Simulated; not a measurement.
## Electronic structure of Ir3O in real space

```cif
data_structure
_symmetry_space_group_name_H-M 'P 1'
_symmetry_Int_Tables_number 1
_cell_length_a 3.8166
_cell_length_b 3.8166
_cell_length_c 3.8166
_cell_angle_alpha 90.000
_cell_angle_beta 90.000
_cell_angle_gamma 90.000
_cell_volume 55.59
loop_
_atom_site_label
_atom_site_type_symbol
_atom_site_fract_x
_atom_site_fract_y
_atom_site_fract_z
_atom_site_occupancy
Ir1 Ir 0.00000 0.50000 0.50000 1
Ir2 Ir 0.50000 0.00000 0.50000 1
Ir3 Ir 0.50000 0.50000 0.00000 1
O1 O 0.00000 0.00000 0.00000 1
```

Space group Pm-3m; started from the Cu3Au (L1_2)_221 prototype, which need not be the ambient phase; spin-polarised.

Method: DFT PBE, scalar-relativistic, plane waves, PAW.

Core electrons are frozen (PAW), and the valence fields are smoothed inside the atomic spheres.

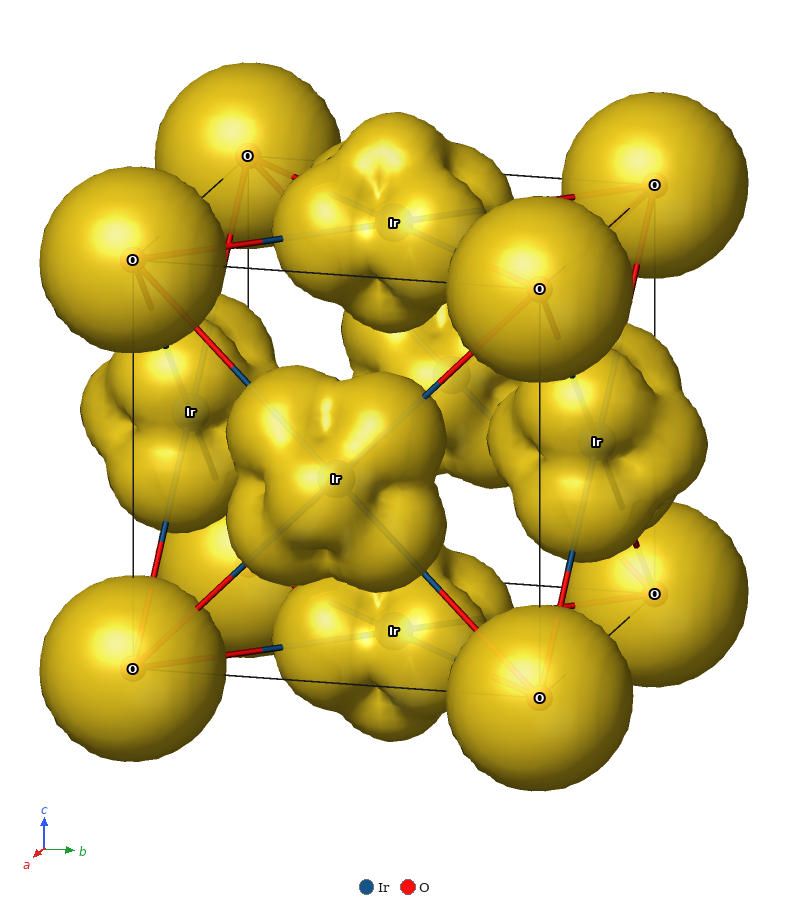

Figure 1. Isosurfaces of the magnetisation density (up minus down) at +0.06 (yellow) and −0.06 e/Å³ (cyan), seen slightly off an axis. Sticks mark near contacts.

Describe the spin distribution.

The largest spin moments sit on Ir: +0.7 μB (×3); O: +0.9 μB in one cell of 4 atoms: parallel moments (a ferromagnetic arrangement) in this solution. The cell of the calculation (4 atoms) carries 3.1 μB of net spin moment. Only one sign reaches the isovalue.

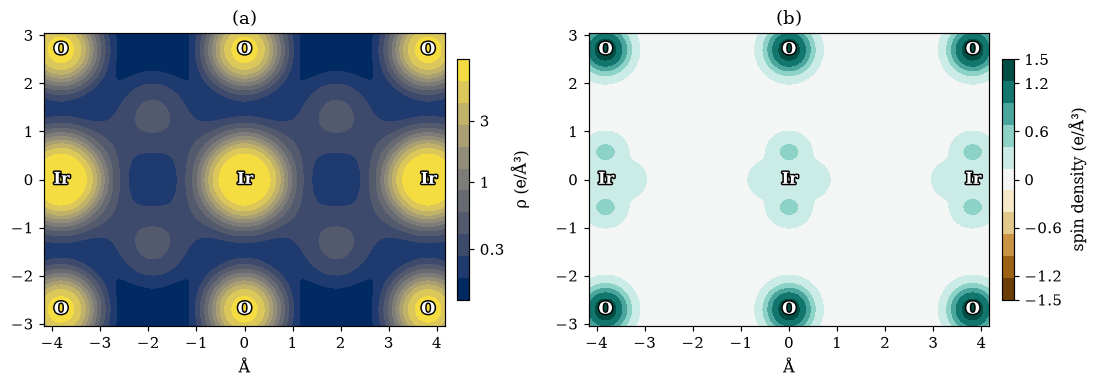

Figure 2. (a) valence charge density (pseudo); (b) magnetisation density (up minus down) on the (101) plane of the conventional cell.

Interpret the plot.

The section cuts through Ir and O sites.
Ir–O (2.70 Å): the density is about 0.25 e/Å³ at the midpoint.
Between the atoms the lowest density in this plane is 0.12 e/Å³.

Metal or insulator at this level of theory?

It has no gap at the Fermi level in this calculation; for some compounds with open d or f shells that is a failure of the functional, or of the magnetic order tried, and not a property.

Time and hardware: the PBE cell relaxation behind this (4 atoms in its input) took 68 s on one thread of Intel Xeon 6975P-C (Granite Rapids), with a peak memory of 0.67 GiB. Command: `dft run input.yaml --threads 1 --pin off --max-ram 2560MiB --backend cpu --events-out ev --progress --plain --runs-dir out`. The host was shared, and the program was a development build.
